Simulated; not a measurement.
System: HfO₂, space group Fm-3m (No. 225) (cell built by us, not taken from a database).

The given structure:
```xyz
3
Lattice="0.0000 2.5219 2.5219 2.5219 0.0000 2.5219 2.5219 2.5219 0.0000" Properties=species:S:1:pos:R:3 pbc="T T T"
Hf    0.0000    0.0000    0.0000
O     3.7829    3.7829    3.7829
O     1.2610    1.2610    1.2610
```

Calculation: Born effective charges by linear response at the zone centre, in units of the proton charge, Cartesian axes of the given cell; DFT, PBEsol, plane waves, PAW. Level: PBEsol, no spin polarisation.

- periodic directions: 3
- potentials: PAW
- wave cutoff: 420 eV
- k mesh: 6×6×6

Describe the result: the mean Born effective charge of each atom. The cases: Hf; O 1; O 2.

The largest in size is that of Hf, 5.56 e, and the charges add up to 0.00 e. The charges are isotropic.

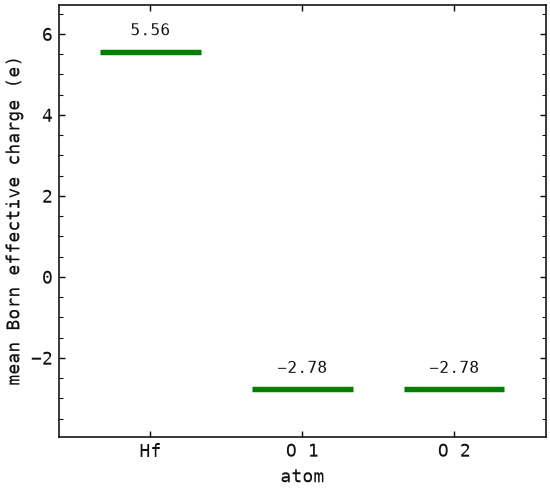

Run time: the PBEsol phonon run behind this took 20 s of wall time on 2 threads of AMD EPYC 7R13 (Zen 3), with a peak memory of 0.63 GiB. The host was shared, so the time is rough. The program was a development build.
